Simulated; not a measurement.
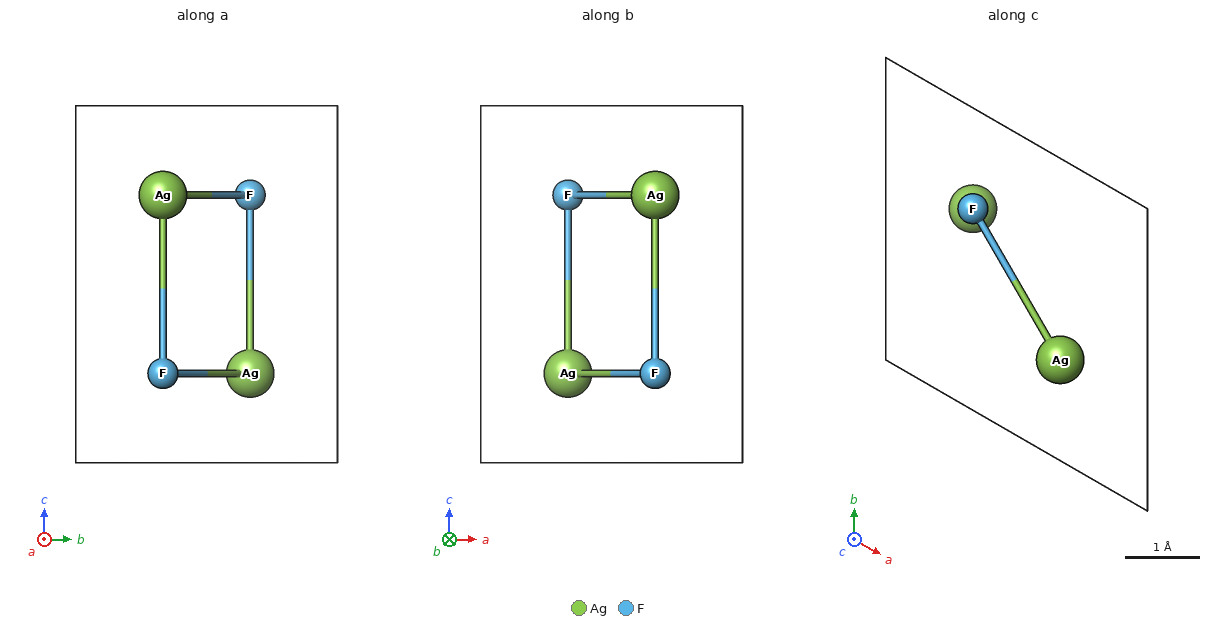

Structure drawing (ball-and-stick), viewed along the a axis, along the b axis and along the c axis. The edges of the conventional unit cell are marked.

Lattice parameters: a = 4.1172 Å, b = 4.1172 Å, c = 4.8593 Å, α = 90.000°, β = 90.000°, γ = 120.000°.

Question: Convert the drawing into a CIF in P1 with every atom of the cell.

Answer:
```cif
data_structure
_symmetry_space_group_name_H-M 'P 1'
_symmetry_Int_Tables_number 1
_cell_length_a 4.1172
_cell_length_b 4.1172
_cell_length_c 4.8593
_cell_angle_alpha 90.000
_cell_angle_beta 90.000
_cell_angle_gamma 120.000
_cell_volume 71.34
loop_
_atom_site_label
_atom_site_type_symbol
_atom_site_fract_x
_atom_site_fract_y
_atom_site_fract_z
_atom_site_occupancy
Ag1 Ag 0.3333 0.6667 0.2500 1
Ag2 Ag 0.6667 0.3333 0.7500 1
F1 F 0.6667 0.3333 0.2500 1
F2 F 0.3333 0.6667 0.7500 1
```

Starting structure: a structure type filled with these elements by a generator (whether the compound takes this form wasn't checked). Earlier steps of the study may have refined or changed the cell and positions. It went into a calculation with the program.

The HSE06 single point behind this (4 atoms in its input) took 26 s of wall time on 4 threads (processor not recorded). The command was `dft run input.yaml --threads 4 --pin off --max-ram 3686MiB --backend cpu --events-out ev --progress --plain --runs-dir out`. The program was a development build.
